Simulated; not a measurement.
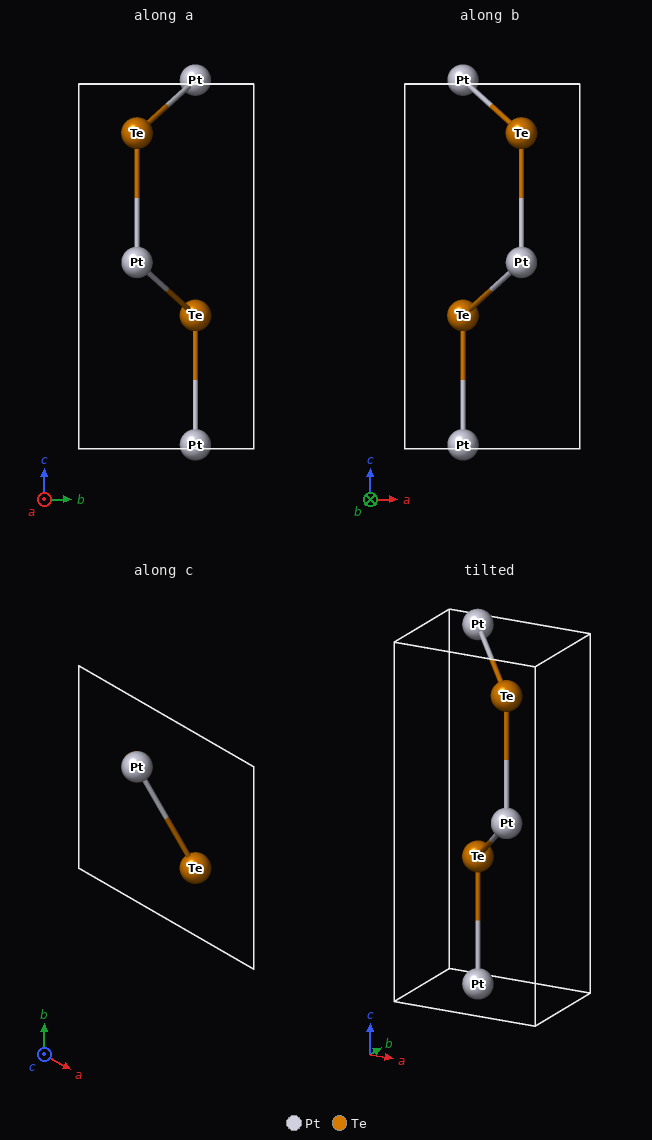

The figure gives a ball-and-stick picture of the atoms, viewed along the a axis, along the b axis, along the c axis and slightly off an axis. The lines enclose the conventional unit cell; boundary atoms appear with their images.

Lattice parameters: a = 4.1169 Å, b = 4.1169 Å, c = 7.4180 Å, α = 90.000°, β = 90.000°, γ = 120.000°.

**Transcribe the picture into a CIF with its space group and independent sites, with free fractional coordinates to two decimals.**

```cif
data_structure
_symmetry_space_group_name_H-M 'P 63 m c'
_symmetry_Int_Tables_number 186
_cell_length_a 4.1169
_cell_length_b 4.1169
_cell_length_c 7.4180
_cell_angle_alpha 90.000
_cell_angle_beta 90.000
_cell_angle_gamma 120.000
_cell_volume 108.88
loop_
_atom_site_label
_atom_site_type_symbol
_atom_site_symmetry_multiplicity
_atom_site_Wyckoff_symbol
_atom_site_fract_x
_atom_site_fract_y
_atom_site_fract_z
_atom_site_occupancy
Pt1 Pt 2 b 0.3333 0.6667 0.01 1
Te1 Te 2 b 0.3333 0.6667 0.37 1
```

The structure was taken from a structure type filled with these elements by a generator (whether the compound takes this form wasn't checked). Earlier steps of the study may have refined or changed the cell and positions. It went into a calculation with the program.

Timing: the run behind this (4 atoms in its input) took 56 s (wall time) on one thread (processor not recorded). The program was a development build.
